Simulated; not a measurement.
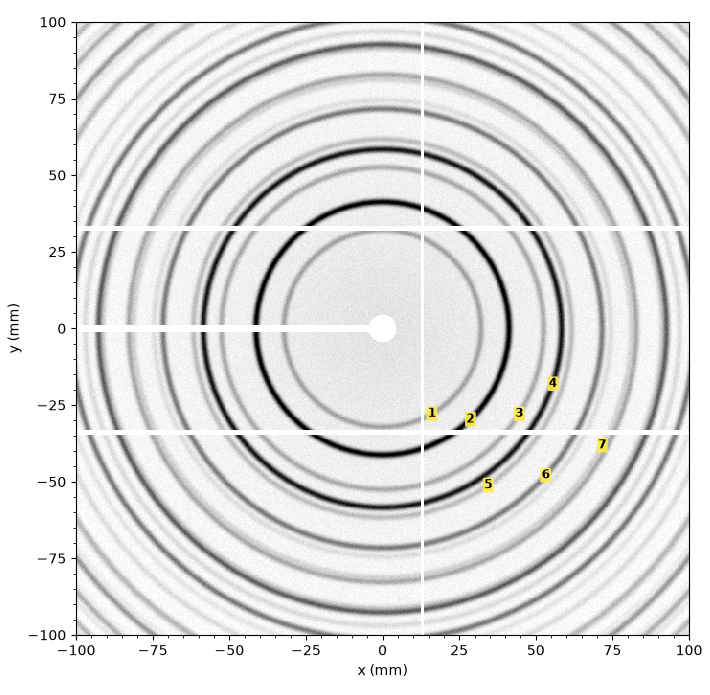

Simulated X-ray powder rings on a flat area detector normal to the beam: λ = 0.1665 Å, sample-to-detector distance 780 mm, axes in mm from the beam centre, for a mixture of two phases. Kinematic intensities with B = 0.3 Å² for all atoms, without absorption; brightness goes as intensity to the power 0.6, clipped at the top, with counting noise. Reflections closer than the ring width show as one ring.

Phase I: Te (Pm-3m), a = 3.151 Å, b = 3.151 Å, c = 3.151 Å, α = 90.00°, β = 90.00°, γ = 90.00°; the end point of a relaxation with the program, DFT, PBEsol, plane waves (420 eV) with PAW, scalar-relativistic; the starting structure was generated, so it need not be a known form of this composition.
Phase II: Te (Fd-3m), a = 7.000 Å, b = 7.000 Å, c = 7.000 Å, α = 90.00°, β = 90.00°, γ = 90.00°; the input geometry of an electronic-structure calculation (not necessarily at equilibrium); the starting structure was generated, so it need not be a known form of this composition.
Volume fractions 0.8 and 0.2.

### Assign each numbered ring to its phase and index it.

| ring | radius | d (Å) | phase | hkl |
| --- | --- | --- | --- | --- |
| 1 | 32.2 mm | 4.04 | II | 111 |
| 2 | 41.3 mm | 3.15 | I | 100 |
| 3 | 52.6 mm | 2.47 | II | 220 |
| 4 | 58.4 mm | 2.23 | I | 110 |
| 5 | 61.7 mm | 2.11 | II | 311 |
| 6 | 71.6 mm | 1.819 | I | 111 |
| 7 | 81.2 mm | 1.606 | II | 331 |

Run times: of two timed runs behind this, the shorter took 2.4 s of wall time and the longer 2.5 s, on 2 threads of Arm Neoverse V1 or Arm Neoverse V2. For example: PBEsol relaxation, 2.4 s. The hosts were shared with other jobs. The program was a development build.
